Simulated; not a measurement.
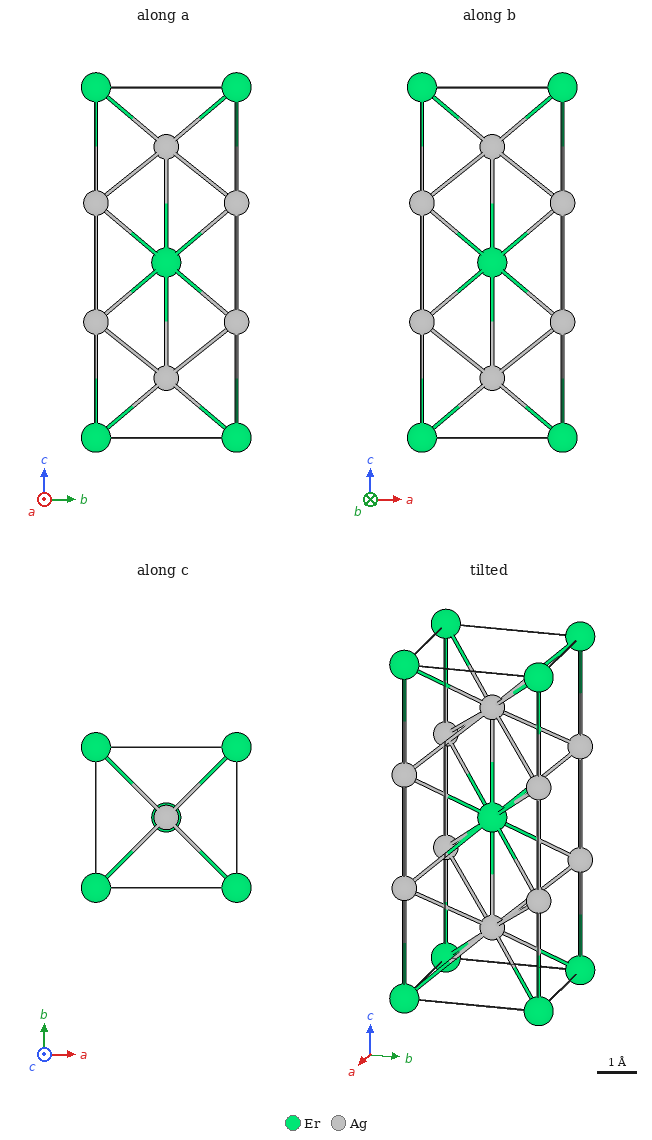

Ball-and-stick representation of a periodic structure, projected along the a axis, along the b axis, along the c axis and slightly off an axis. Thin lines show the conventional unit cell, with boundary atoms drawn in all their periodic places.

Lattice parameters: a = 3.671 Å, b = 3.671 Å, c = 9.145 Å, α = 90.00°, β = 90.00°, γ = 90.00°.

> Convert the drawing into a table of Wyckoff sites, with free fractional coordinates to two decimals.

Space group I4/mmm (No. 139).
```
atom  site     x     y     z
  Er    2a  0.00  0.00  0.00
  Ag    4e  0.00  0.00  0.33
```

It goes back to a structure type known for this compound. It was relaxed at fixed volume with the program, DFT PBE+U, scalar-relativistic, plane waves, PAW.

The PBE+U fixed-volume relaxation behind this (3 atoms in its input) took 86 s (wall time) on 4 threads of Arm Neoverse V2, with a peak memory of 1.5 GiB. The host was shared, so the time is rough. The program was a development build.
